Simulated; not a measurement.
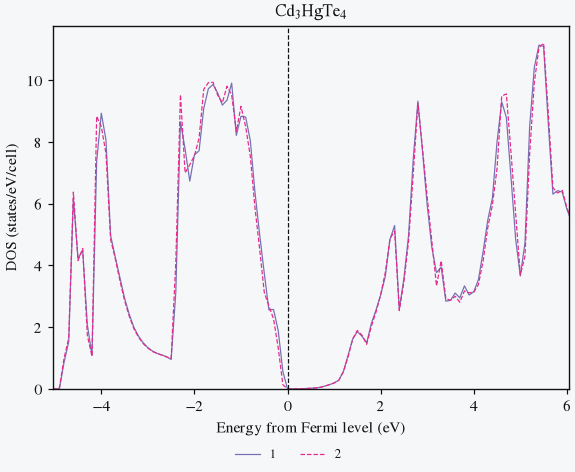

Total densities of states of Cd3HgTe4, space group P-4m2, 8 atoms in the cell, by two methods on the same cell. Each is counted from its own Fermi level.

### Which curve is which? The methods: PBEsol, PBE.

1 is PBEsol; 2 is PBE. PBEsol gives a gap of 0.09 eV and PBE gives a gap of 0.18 eV.

Settings. PBEsol: DFT PBEsol, scalar-relativistic, plane waves, PAW, no spin polarisation, 8×8×4 k mesh, 420 eV cutoff. PBE: DFT PBE, scalar-relativistic, plane waves, PAW, no spin polarisation, 8×8×4 k mesh, 420 eV cutoff, Gaussian smearing of 0.01 eV.

The structure is an invented one, so it need not be a known or stable phase. Spin-orbit coupling is left out, which matters for Hg and Te.

Run times: of two timed runs behind this (inputs of 8 atoms), the shorter took 70 s of wall time and the longer 89 s, on 4 threads of Intel Xeon 6975P-C (Granite Rapids). The hosts were shared, and the program was a development build.
